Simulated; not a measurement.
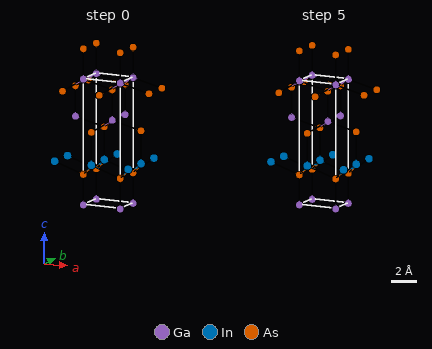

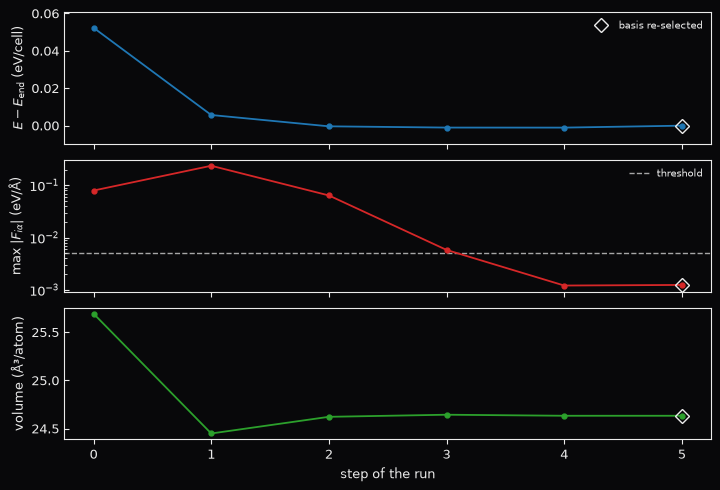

First and last geometry of a relaxation of solid InGa$_{2}$As$_{3}$ (a generated structure, set up in P3m1), with the history of the run. Style: ball-and-stick. Shown: the cell of the calculation, slightly off an axis.

The calculation used DFT, r2SCAN, plane waves, PAW. (plane-wave cutoff 500 eV; k-point mesh 6 × 6 × 2; occupations fermi dirac; smearing width 0.02 eV; no spin polarisation; cell and atoms relaxed; force threshold 0.005 eV/Å)

What do the curves and the structures tell?

It converged. The atoms keep their places relative to the cell (all moves are under 0.005 Å). The drawn cell changes as follows: a = b 4.170 → 4.112 Å (−1.4 %), c 10.238 → 10.095 Å (−1.4 %); the volume changes by −4.1 %. Near-neighbour distances that change, for instance: As–Ga 2.481 → 2.442 Å, As–In 2.613 → 2.577 Å, As–Ga 2.492 → 2.456 Å, As–Ga 2.533 → 2.498 Å. The space group stays P3m1 (No. 156). The energy falls by 52.3 meV per cell of the calculation in 4 accepted moves (5 points after the start). Largest force component: 0.08 eV/Å at the start, 0.0012 eV/Å at the end. The pressure goes from −2.48 to −0.01 GPa. The SCF was repeated once at an unchanged geometry on a basis and grid sized afresh for the cell, which shifted the energy by 1.0 meV per cell of the calculation at most.

Timing: the r2SCAN relaxation behind this (6 atoms in its input) took 30 s of wall time on 4 threads of Arm Neoverse V2, with a peak memory of 0.79 GiB. Launch command: `dft run input.yaml --threads 4 --pin off --max-ram 6451MiB --backend cpu --events-out ev --progress --plain --runs-dir out`. The host was shared, so the time is rough. The program was a development build.
